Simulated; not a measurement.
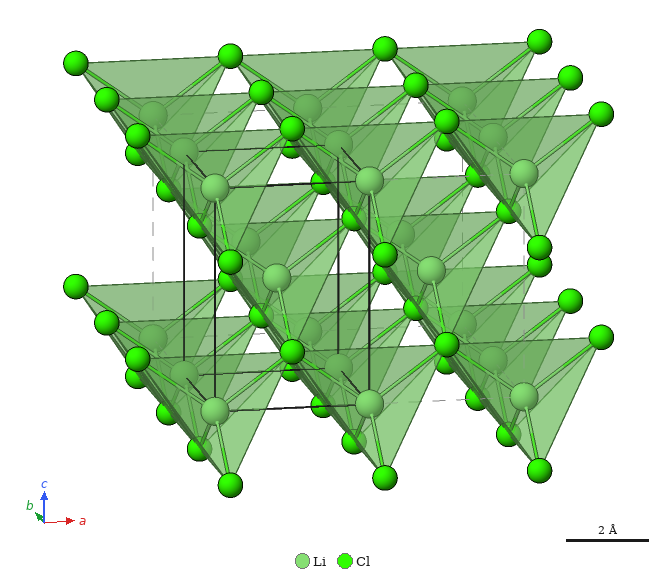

Polyhedral representation of a periodic structure, projected slightly off an axis. The solid frame is a single conventional unit cell within a 2×2×1 block. Some neighbours outside the box are added.

LiCl, space group I-4m2 (No. 119), a = 3.87 Å, b = 3.87 Å, c = 5.63 Å, α = 90.00°, β = 90.00°, γ = 90.00°.

All computed values are from G0W0 on PBE, plane waves, PAW. Settings: a basis cut at 420 eV, k-points about 0.49 Å⁻¹ apart, no spin polarisation.

> Is the electronic structure metallic or gapped?

An insulator with a GW gap of 8.67 eV on the k-mesh; by the Kohn–Sham levels that the GW step starts from, with a gap of 5.93 eV, direct.

Provenance: a structure type filled with these elements by a generator (whether the compound takes this form wasn't checked). Earlier steps of the study may have refined or changed the cell and positions. The program was used for an electronic-structure calculation on it.

The run behind this (2 atoms in its input) needed 52 s of wall time on 2 threads of Arm Neoverse N1, with a peak memory of 0.43 GiB. The host was shared, and the program was a development build.
